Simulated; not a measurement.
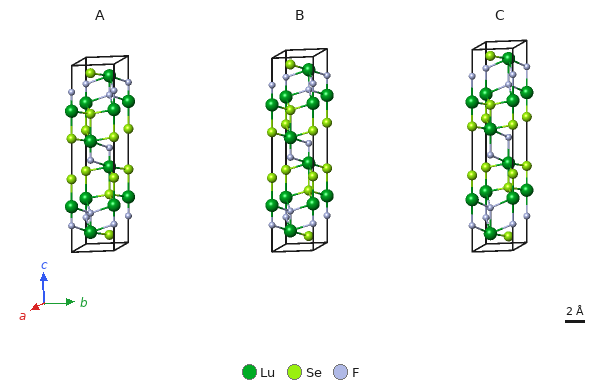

3 geometries from one relaxation of a crystal of LuSeF (built on the YOF-166 type type), in shuffled order. The picture is a ball-and-stick view of the conventional cell (3 times the calculation's cell), seen slightly off an axis. Lengths and directions refer to the drawn axes.

All numbers below come from an electronic-structure code, DFT, PBEsol, plane waves, PAW. (plane-wave cutoff 420 eV; k-point mesh 6 × 6 × 6; occupations fermi dirac; smearing width 0.03 eV; no spin polarisation; cell and atoms relaxed; force threshold 0.01 eV/Å; at most 120 steps)

Order the frames from highest to lowest energy.

C, B, A. They are steps 0, 2, 13, at +346 meV per atom, +24.4 meV per atom relative to the last. The largest moves relative to the cell, 0.29 Å, are those of Lu atoms. Largest moves by element: Lu 0.29 Å, Se 0.25 Å, F 0.23 Å. The volume changes by −0.3 %, with a = b 4.407 → 4.581 Å (+3.9 %), c 21.932 → 20.242 Å (−7.7 %). Some distances before and after: F–Lu 2.805 → 2.070 Å, Lu–Se 2.641 → 2.980 Å, Lu–Se 2.625 → 2.721 Å, F–Lu 2.822 → 2.849 Å. Among the angles between lasting bonds that change: Lu–F–Lu 102.7° → 107.0°, Lu–F–Lu 115.6° → 111.8°. The space group stays R-3m (No. 166). The energy falls by 346 meV per atom in 9 accepted moves (13 points after the start). The largest force component goes from 3.2 to 0.00028 eV/Å. The pressure goes from 2.44 to 0.00 GPa. The line search rejected the trial step at point 3 of the run, counted from 0. The SCF was repeated 3 times at an unchanged geometry on a basis and grid sized afresh for the cell, which shifted the energy by 1.4 meV per atom at most.

Run time: the PBEsol relaxation behind this (6 atoms in its input) took 3.8 min (wall time) on 2 threads of Intel Xeon at 2.5 GHz (Skylake/Cascade Lake), with a peak memory of 0.57 GiB. Command: `dft run input.yaml --threads 2 --pin off --max-ram 2211MiB --backend cpu --events-out ev --progress --plain --runs-dir out`. The host was shared, and the program was a development build.
